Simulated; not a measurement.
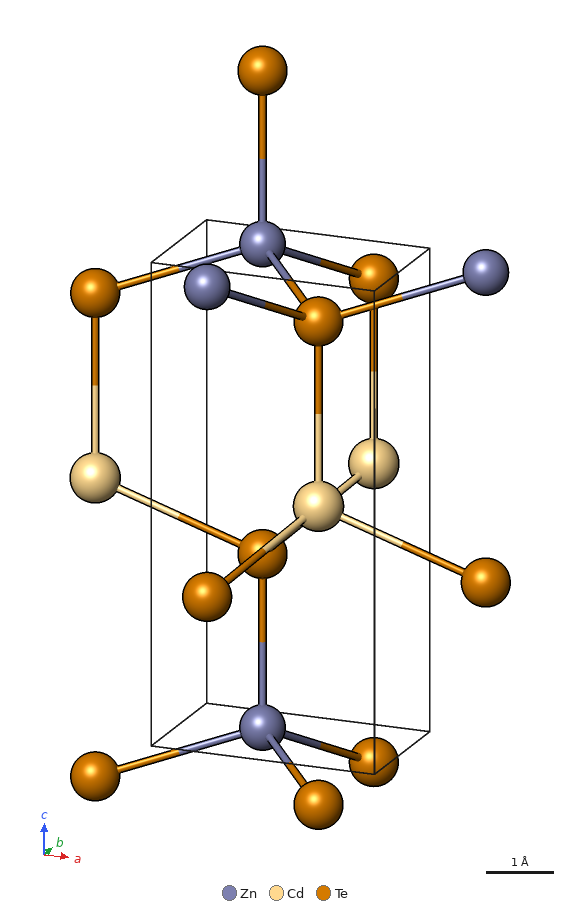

An orthographic ball-and-stick view of the structure, slightly off an axis. Thin lines show the conventional unit cell, with boundary atoms drawn in all their periodic places. Neighbours across the faces are drawn wherever a bond reaches them.

ZnCdTe$_{2}$, space group P3m1 (No. 156), a = 4.461 Å, b = 4.461 Å, c = 7.392 Å, α = 90.00°, β = 90.00°, γ = 120.00°. The model was built from a structure type filled with these elements by a generator (whether the compound takes this form wasn't checked). Earlier steps of the study may have refined or changed the cell and positions. The program was used for an electronic-structure calculation on it.

This one geometry was computed with an electronic-structure code (DFT, plane waves, PAW) at five levels of theory: PBE0, HSE06, PBE with spin-orbit coupling, r2SCAN and PBE. It was relaxed beforehand with r2SCAN.

How does the band gap change with the level of theory?

PBE with spin-orbit coupling: a gap of 0.44 eV, direct; PBE: a gap of 0.72 eV, direct; r2SCAN: a gap of 1.23 eV, direct; HSE06: a gap of 1.63 eV, direct; PBE0: a gap of 2.24 eV, direct.

Collect the results in a table.

| level | cutoff (eV) | k-mesh of the run's cell | gap (eV) | pressure (GPa) |
| --- | --- | --- | --- | --- |
| PBE0 | 420 | 6×6×2 | 2.24 | 0.2 |
| HSE06 | 420 | 6×6×2 | 1.63 | 0.3 |
| PBE with spin-orbit coupling | 420 | 6×6×4 | 0.44 | 1.3 |
| r2SCAN | 500 | 6×6×4 | 1.23 | 0.0 |
| PBE | 420 | 6×6×4 | 0.72 | 1.2 |

Gaps are taken on the k-mesh or band path of each run.

Time and hardware: 5 timed runs behind this (inputs of 4 atoms) needed 16 s to 3.2 min of wall time each (median 48 s), on 2 threads of Arm Neoverse V1. For example: r2SCAN single point, 16 s; PBE band structure, 17 s; HSE06 single point, 3 min; PBE0 single point, 3.2 min. The times give a sense of scale, and aren't a controlled comparison. The hosts were shared with other jobs. The program was a development build.
